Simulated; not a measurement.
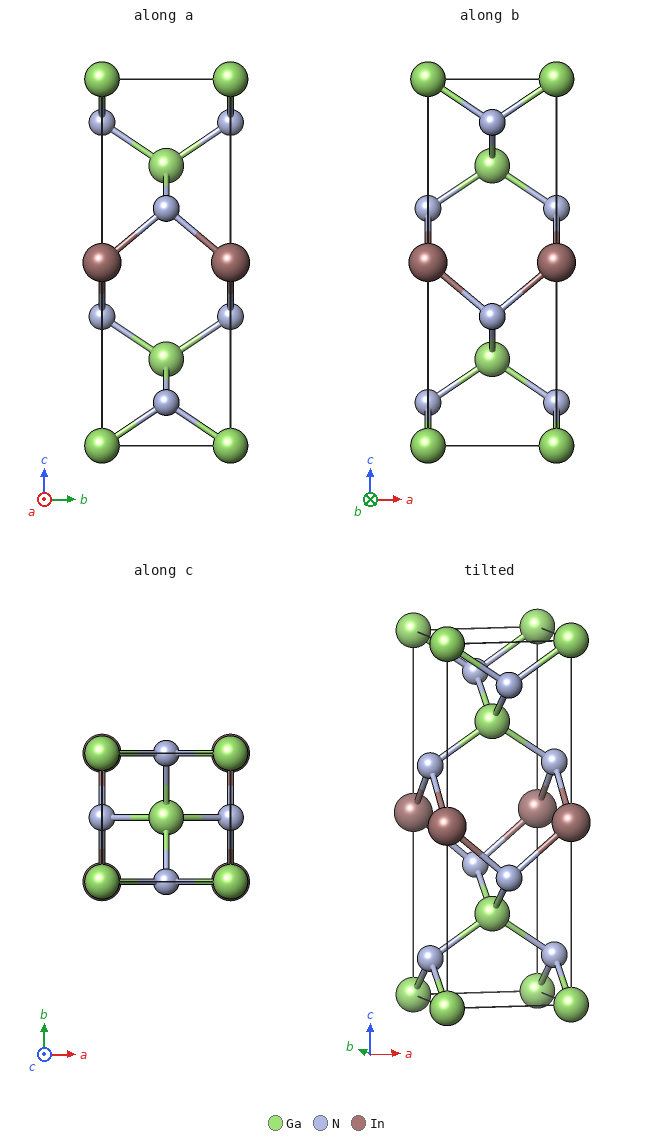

Ball-and-stick drawing of the structure, looking along the a axis, along the b axis, along the c axis and slightly off an axis. One conventional unit cell is framed, with atoms on its boundary repeated.

Lattice parameters: a = 3.294 Å, b = 3.294 Å, c = 9.397 Å, α = 90.00°, β = 90.00°, γ = 90.00°.

**Put the structure into a table of Wyckoff sites, with free fractional coordinates to two decimals.**

Space group P-4m2 (No. 115).
```csv
atom,site,x,y,z
Ga,2f,0.50,0.50,0.76
N,2g,0.50,0.00,0.88
Ga,1a,0.00,0.00,0.00
N,2g,0.50,0.00,0.35
In,1d,0.00,0.00,0.50
```

Origin of the cell: a structure type filled with these elements by a generator (whether the compound takes this form wasn't checked). The structure drawn was relaxed with DFT, PBE, plane waves, PAW.

Time and hardware: the PBE relaxation behind this (8 atoms in its input) took 43 s (wall time) on 4 threads of Arm Neoverse V1, with a peak memory of 0.49 GiB. The host was shared, so the time is rough. The program was a development build.
